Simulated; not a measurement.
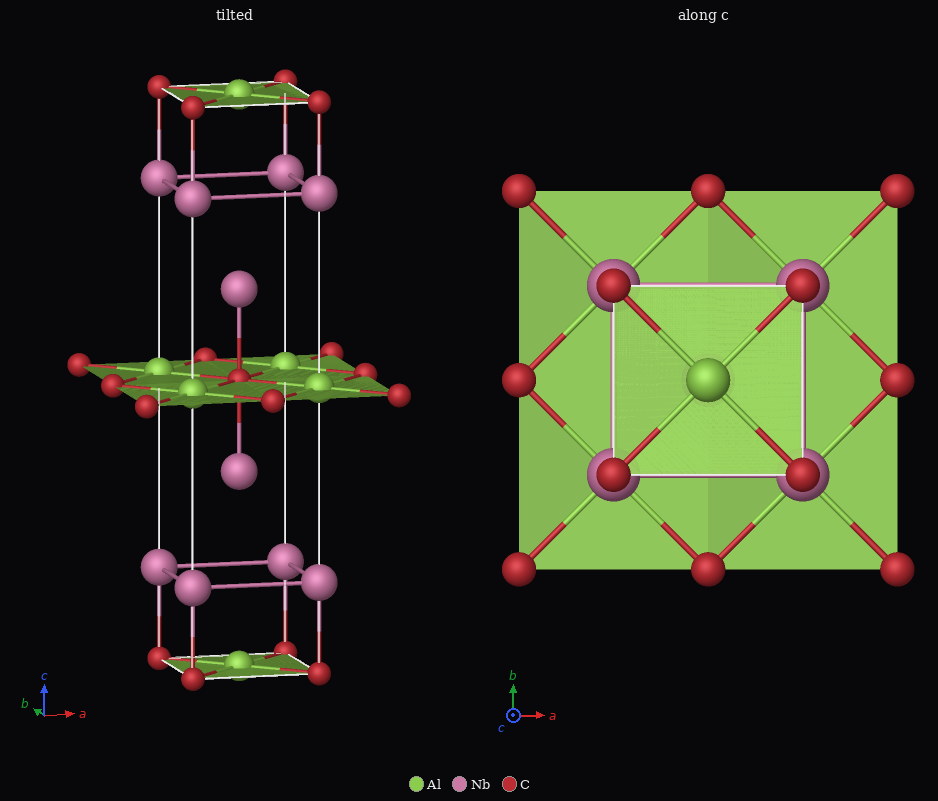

A polyhedral rendering, viewed slightly off an axis and along the c axis. The box is the conventional unit cell; atoms on or close to its faces, edges and corners are drawn wherever they repeat. Some neighbours outside the box are added. Cell: a = 2.96 Å, b = 2.96 Å, c = 13.13 Å, α = 90.00°, β = 90.00°, γ = 90.00°.

It goes back to a random cell made by a generator, so it need not be a real form of the compound. Earlier steps of the study, as a rule a relaxation of our own, may have changed the cell and positions, so they can lie some per cent off the listed ones. It went into a calculation with the program.

### Describe the arrangement of the atoms.

Composition: Nb2AlC. It belongs to space group I4/mmm (No. 139) and has a body-centred tetragonal lattice. The cell holds 8 atoms (4 Nb, 2 Al, 2 C), Z = 2. Within bonding distance, the neighbour counts come to Nb 5, Al 4 and C 6. Some metal-metal contacts may not be counted.

Calculation details: DFT PBE, scalar-relativistic, plane waves, PAW; plane waves to 420 eV, k-points about 0.14 Å⁻¹ apart, Gaussian smearing of 0.1 eV, no spin polarisation.

### Is it conducting or gapped at this level?

No gap: in this calculation bands cross the Fermi level.

### What does a Bader analysis give?

Nb +0.36 e; Al +1.89 e; C -2.61 e.

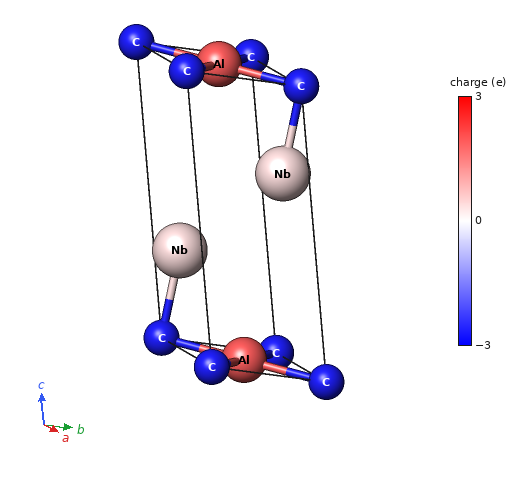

The atoms coloured by those charges. The run's cell of 4 atoms is drawn in a reduced setting, so axes and origin can differ from the first picture.

### Can this geometry be taken as optimised?

Yes. All forces vanish to within 0.01 eV/Å. The pressure is 0.0 GPa, close to zero.

Time and hardware: the PBE single point behind this (4 atoms in its input) took 1.8 min of wall time on one thread of Intel Xeon 6975P-C (Granite Rapids), with a peak memory of 1.7 GiB. The command was `dft run input.yaml --threads 1 --pin off --max-ram 2560MiB --backend cpu --events-out ev --progress --plain --runs-dir out`. The host was shared with other jobs. The program was a development build.
